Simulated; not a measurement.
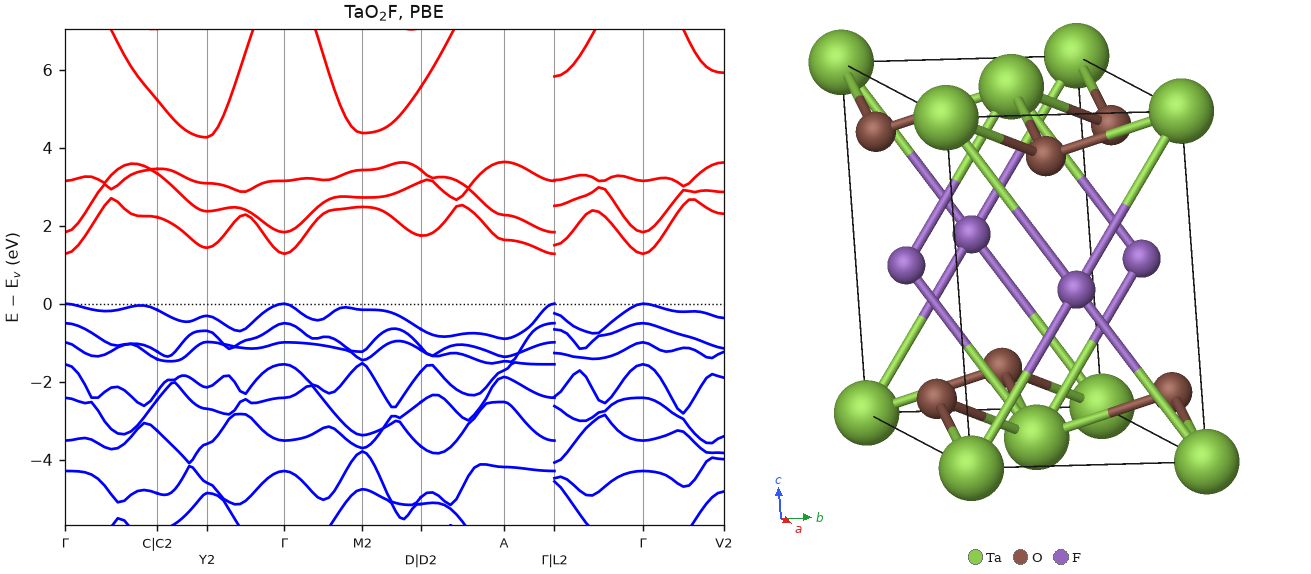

Band structure, beside the structure. Energies are counted from the top of the valence band.

System: TaO$_{2}$F, space group C2/m (No. 12), 4 atoms in the cell.

```cif
data_structure
_symmetry_space_group_name_H-M 'P 1'
_symmetry_Int_Tables_number 1
_cell_length_a 3.4634
_cell_length_b 3.4634
_cell_length_c 4.7227
_cell_angle_alpha 106.265
_cell_angle_beta 106.265
_cell_angle_gamma 54.768
_cell_volume 43.91
loop_
_atom_site_label
_atom_site_type_symbol
_atom_site_fract_x
_atom_site_fract_y
_atom_site_fract_z
_atom_site_occupancy
Ta1 Ta 0.00000 0.00000 0.00000 1
O1 O 0.29359 0.29359 0.84831 1
O2 O 0.70641 0.70641 0.15169 1
F1 F 0.50000 0.50000 0.50000 1
```

Level of theory: DFT PBE, scalar-relativistic, plane waves, PAW, no spin polarisation, 10×10×6 k mesh, 420 eV cutoff, Gaussian smearing of 0.02 eV.

Question: Read off the fundamental gap and say whether it is direct.

Answer: A semiconductor. The gap along this path is 1.28 eV and direct: both edges lie at Γ.

Question: How many bands meet at the valence-band top?

Answer: The top valence level at Γ is a single band, not degenerate (spin aside).

Question: How much do the top valence band and the lowest conduction band disperse along the path?

Answer: The top valence band spans 0.9 eV and the lowest conduction band 1.4 eV.

Question: What are the direct gaps at V2, M2 and Γ?

Answer: The direct gaps are 2.67 eV at V2, 2.64 eV at M2 and 1.28 eV at Γ.

The structure is an invented one, so it need not be a known or stable phase. Spin-orbit coupling is left out, which matters for Ta.

Run time: the PBE single point behind this (4 atoms in its input) took 74 s (wall time) on one thread of Intel Xeon at 2.7 GHz, with a peak memory of 0.61 GiB. Launch command: `dft run input.yaml --threads 1 --pin off --max-ram 2560MiB --backend cpu --events-out ev --progress --plain --runs-dir out`. The host was shared with other jobs. The program was a development build.
